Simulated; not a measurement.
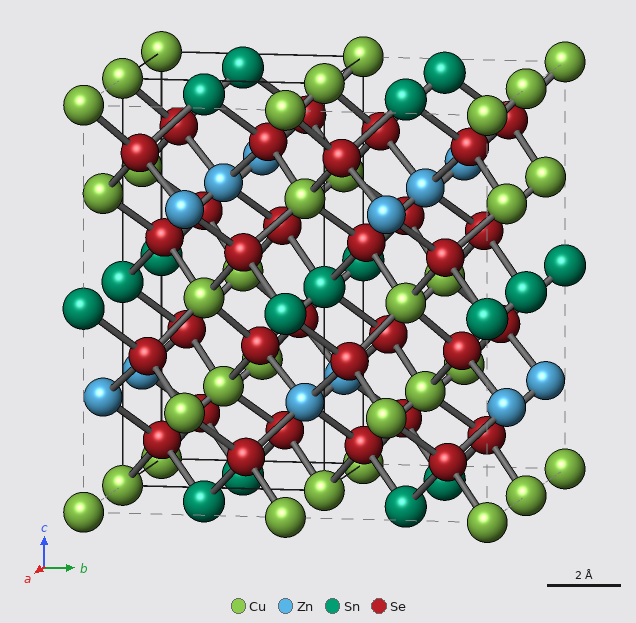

Ball-and-stick model, viewed slightly off an axis. Shown are 2×2×1 repeats of the conventional unit cell, one of them outlined in solid lines.

ZnCu2SnSe4, space group I-4 (No. 82), a = 5.67 Å, b = 5.67 Å, c = 11.33 Å, α = 90.00°, β = 90.00°, γ = 90.00°.

All computed values are from DFT, r2SCAN+rVV10, plane waves, PAW. Settings: a 500 eV plane-wave basis, k-points about 0.26 Å⁻¹ apart, Fermi-Dirac smearing of 0.03 eV, no spin polarisation.

What is the electronic character?

A semiconductor at this level, with a gap of 0.08 eV, direct.

Provenance: a structure type filled with these elements by a generator (whether the compound takes this form wasn't checked). Atoms and cell were optimised with the program, DFT, r2SCAN+rVV10, plane waves, PAW.

Cost: the r2SCAN+rVV10 relaxation behind this (8 atoms in its input) needed 2.9 min on 4 threads of Arm Neoverse V2, with a peak memory of 1.7 GiB. The host was shared with other jobs. The program was a development build.
